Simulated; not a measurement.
Consider this structure, InP.

```cif
data_structure
_symmetry_space_group_name_H-M 'P6_3mc'
_symmetry_Int_Tables_number 186
_cell_length_a 4.2066
_cell_length_b 4.2066
_cell_length_c 6.9031
_cell_angle_alpha 90.000
_cell_angle_beta 90.000
_cell_angle_gamma 120.000
_cell_volume 105.79
loop_
_atom_site_label
_atom_site_type_symbol
_atom_site_symmetry_multiplicity
_atom_site_Wyckoff_symbol
_atom_site_fract_x
_atom_site_fract_y
_atom_site_fract_z
_atom_site_occupancy
In1 In 2 b 0.33333 0.66667 0.00014 1
P1 P 2 b 0.33333 0.66667 0.37486 1
```

Structure used: the geometry relaxed with DFT PBE, scalar-relativistic, plane waves, PAW; the starting structure was generated, so it need not be a known form of this composition.

> Where will the first 3 clear peaks of its X-ray PDF lie (peak width σ = 0.08 Å), and from which pairs do they come?

1. 2.58 Å: In–P at 2.58–2.59 Å
2. 4.22 Å: In–In at 4.21–4.22 Å
3. 4.94 Å: In–P at 4.93–4.94 Å

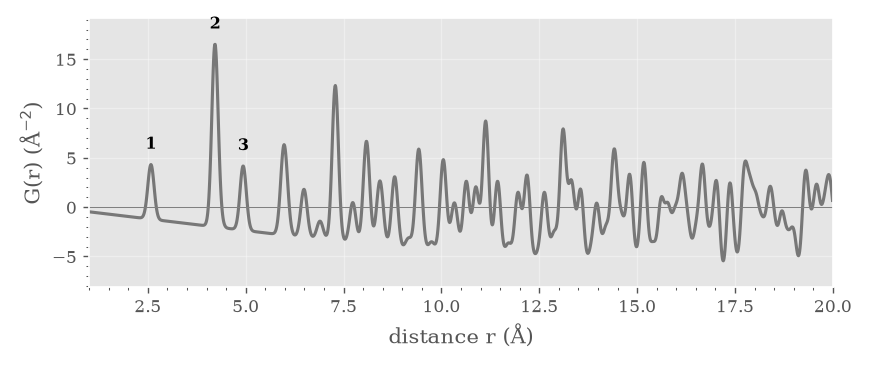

The curve is a calculated X-ray PDF: distances of the static structure, each pair weighted by the product of the atomic numbers (X-ray weights at Q = 0), broadened by Gaussians with σ = 0.08 Å. No termination ripples are included.

The PBE cell relaxation behind this (4 atoms in its input) took 44 s of wall time on one thread of Arm Neoverse V1, with a peak memory of 0.43 GiB. Launch command: `dft run input.yaml --threads 1 --pin off --max-ram 2560MiB --backend cpu --events-out ev --progress --plain --runs-dir out`. The host was shared, and the program was a development build.
